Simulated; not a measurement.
**Co: density, localisation and related maps**

Input

```
crystal:
  lattice:
    - [3.9063405031, 0.0, 0.0]
    - [-1.9531702516, 3.3829901115, 0.0]
    - [0.0, 0.0, 2.4079836672]
  atoms:
    - { symbol: Co, position: [0.0, 0.0, 0.0], spin: 1.577 }
    - { symbol: Co, position: [0.3333333333, 0.6666666667, 0.5], spin: 1.603 }
    - { symbol: Co, position: [0.6666666667, 0.3333333333, 0.5], spin: 1.603 }
hamiltonian:
  xc: lda
  pseudopotentials:
    kind: paw
    paw:
      Co: "pseudopotentials/Co.paw"
basis:
  ecutwfc: 420
  fft_grid_basis: typed
kpoints:
  mp_grid: { grid: [11, 11, 15], shift: [0, 0, 0] }
magnetization:
  spin_polarized: true
scf:
  occupations: { method: fermi_dirac, width: 0.05 }
  lower_state_search: "off"
output:
  stress: true
  write_density: true
  write_potential: true
  elf: true
  volumetric_format: npy
```

Below, planes, directions and counts refer to the conventional cell (a = 3.91 Å, b = 3.91 Å, c = 2.41 Å, α = 90.00°, β = 90.00°, γ = 120.00°).

Space group P6/mmm; set up as Co, omega (AlB2-type); a generated structure, not necessarily the stable one; changed on purpose from its base cell (volume × 1.04); computed pressure about −9 GPa in this cell; spin-polarised.

The calculation used an electronic-structure code, DFT, LDA (PW92), plane waves (420 eV) with PAW, scalar-relativistic.

Core electrons are frozen (PAW), and the valence fields are smoothed inside the atomic spheres.

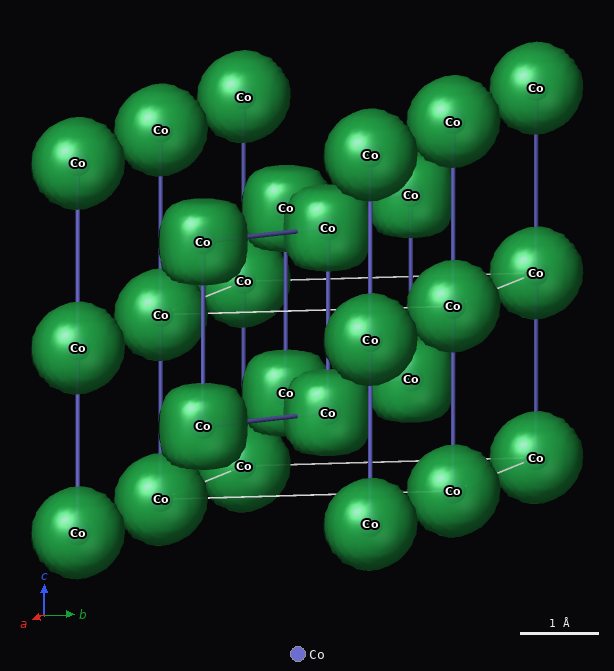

Figure 1. Isosurfaces of the spin density at +0.4 (green) and −0.4 e/Å³ (red), seen slightly off an axis. Sticks mark near contacts.

Question: Describe the spin distribution.

Answer: The largest spin moments sit on Co: +1.6 μB (×3) in one cell of 3 atoms: parallel moments (a ferromagnetic arrangement) in this solution. The cell of the calculation (3 atoms) carries 4.8 μB of net spin moment. Only one sign reaches the isovalue.

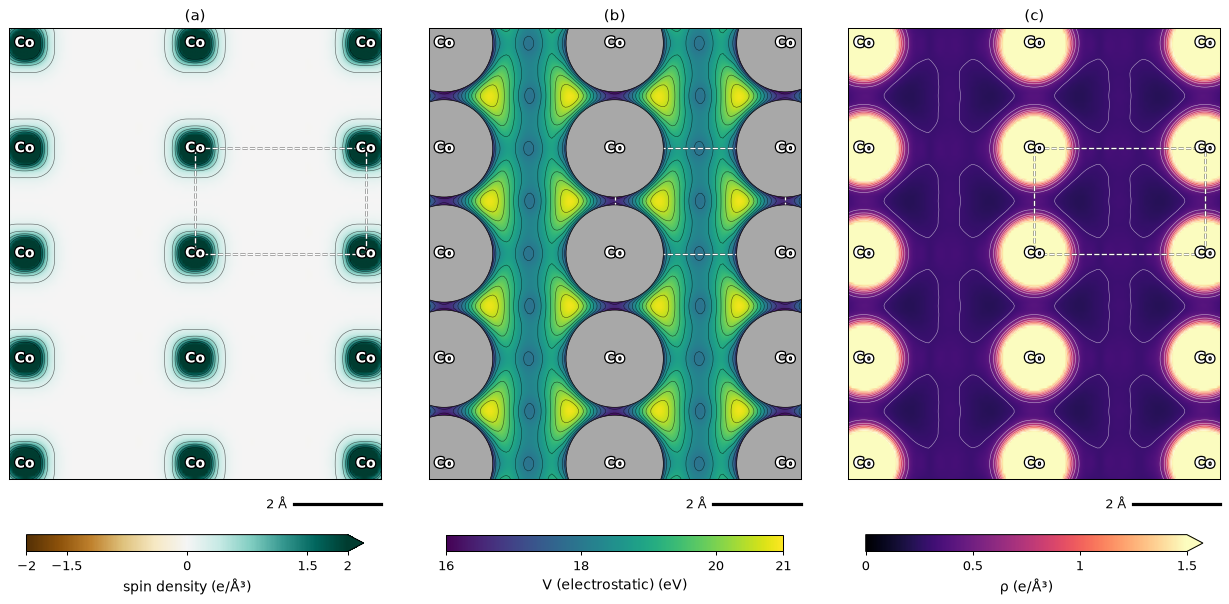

Figure 2. (a) spin density (up minus down); (b) electrostatic potential energy of an electron; (c) valence pseudo-density on the (100) plane of the conventional cell. Grey discs cover the atomic cores in the potential map.

Question: Read the bonding off the picture.

Answer: The plane passes through Co nuclei.
Co–Co (2.41 Å): the density is about 0.4 e/Å³ at the midpoint.
Between the atoms the lowest density in this plane is 0.23 e/Å³.

Outside the cores the potential energy rises away from the atoms and is highest about 1.5 Å from the nearest atoms; its zero is arbitrary.

Question: Metal or insulator at this level of theory?

Answer: It is metallic or semimetallic at this level of theory: no gap opens.

The run behind this (3 atoms in its input) took 19 s of wall time on 2 threads (processor not recorded). The program was a development build.
